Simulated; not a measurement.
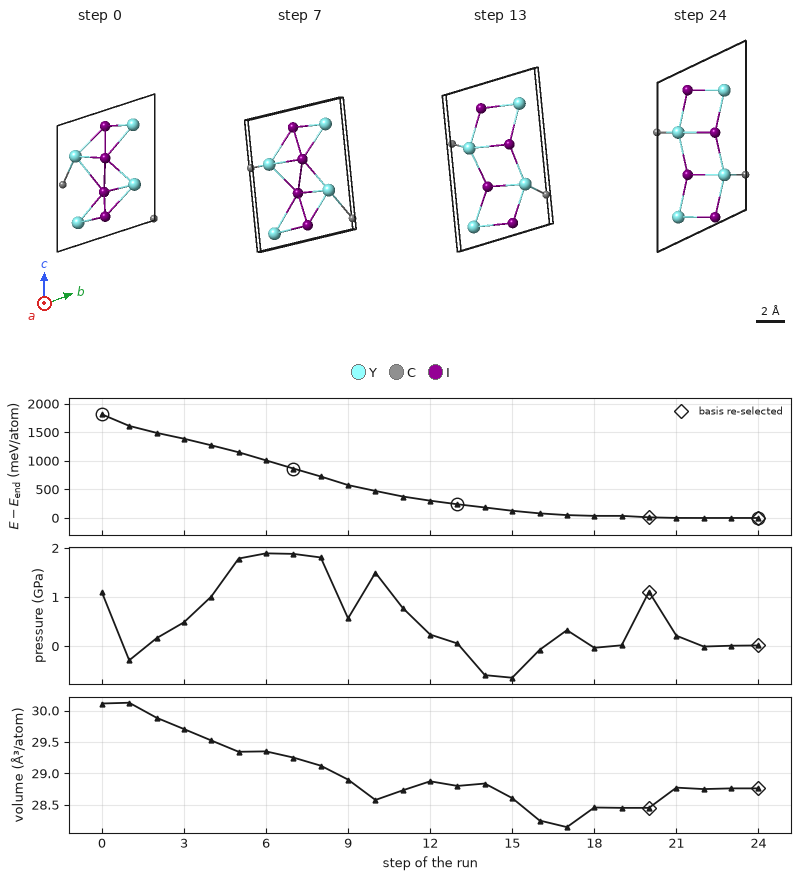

Frames of a relaxation of solid Y2CI2 (built on the Bi2SeO2-139 type type), marked on the history of the run. Style: ball-and-stick. Shown: the cell of the calculation, reduced to other axes, along the a axis. Lengths and directions refer to the drawn axes.

Case: shaken.

All numbers below come from DFT, PBEsol, plane waves, PAW.

The input:
```yaml
crystal:
  lattice:
    - [-4.4664606947, 4.5352491442, 14.1325169577]
    - [2.3548912148, -2.2841784264, 7.1104695891]
    - [2.2724712104, 2.3234192894, -7.0715536042]
  atoms:
    - { symbol: "Y", position: [0.1774438069, 0.3981892881, -0.034892954] }
    - { symbol: "Y", position: [0.3352736871, 0.6320538263, 0.0947370503] }
    - { symbol: C, position: [0.014592576, 0.0245314223, 0.0440105422] }
    - { symbol: I, position: [0.15604394, 0.733309982, 0.5360871404] }
    - { symbol: I, position: [0.3539576881, 0.3341754061, 0.521288092] }
    - { symbol: "Y", position: [0.7114481221, 0.4463246966, 0.0538906499] }
    - { symbol: "Y", position: [0.8120544646, 0.5774989002, -0.0202105177] }
    - { symbol: C, position: [0.5192074195, 0.0250579237, 0.1187297699] }
    - { symbol: I, position: [0.6196199831, 0.7058691463, 0.4357027005] }
    - { symbol: I, position: [0.8730401044, 0.2539138546, 0.4900936527] }
kpoints:
  mp_grid: { grid: [6, 6, 6] }
hamiltonian:
  xc: pbesol
scf:
  occupations: { method: fermi_dirac, width: 0.05 }
relax:
  f_tol: 0.01
  cell: {}
  max_steps: 120
output:
  write_density: true
  write_potential: true
  elf: true
  volumetric_format: npy
```

Question: Describe the path.

Answer: The largest move relative to the cell is that of C3, 2.39 Å along +c. By element the largest moves are C 2.39 Å, I 1.36 Å, Y 0.98 Å. The volume changes by −4.5 %, with a 4.628 → 3.632 Å (−21.5 %), b 7.783 → 7.355 Å (−5.5 %), c 9.182 → 12.320 Å (+34.2 %), α 72.4° → 65.2°, β 89.0° → 90.0°, γ 73.3° → 75.7°. Among the contacts that change: C3–Y7 3.464 → 6.605 Å, I4–I5 2.570 → 4.088 Å, Y7–C8 3.878 → 2.383 Å, Y2–C3 3.742 → 2.383 Å. New near contacts form: Y2–C3 (3.61 → 2.38 Å), Y2–C3 (3.74 → 2.38 Å), Y7–C8 (3.88 → 2.38 Å). Near contacts open: I4–I5 (2.57 → 4.09 Å). Among the angles between lasting bonds that change: I4–Y2–I9 89.1° → 155.1°, Y2–I9–Y7 91.7° → 155.1°, Y1–I10–Y6 92.7° → 155.1°. The space group (tolerance 0.01 Å) goes from P1 (No. 1) to Immm (No. 71). Over 22 accepted moves (24 points after the start) the energy falls by 1815 meV per atom. Largest force component: 5.6 eV/Å at the start, 0.0087 eV/Å at the end. Pressure: 1.10 GPa at the start and 0.02 GPa at the end. The SCF was repeated twice at an unchanged geometry on a basis and grid sized afresh for the cell, which shifted the energy by 25.1 meV per atom at most. The run took 4.8 min on 1 × NVIDIA H100 80GB HBM3 with 2 threads of AMD EPYC 7R13 Processor (Zen 3) (shared host), peak memory 1.4 GiB. Energy changes below include the shifts from bases selected anew. From step 0 to 7: C8 moves most (1.20 Å), volume −2.9 %, energy −949 meV per atom. From step 7 to 13: C3 moves most (1.25 Å), volume −1.5 %, energy −626 meV per atom. From step 13 to 24: Y7 moves most (0.91 Å), volume −0.1 %, energy −240 meV per atom.
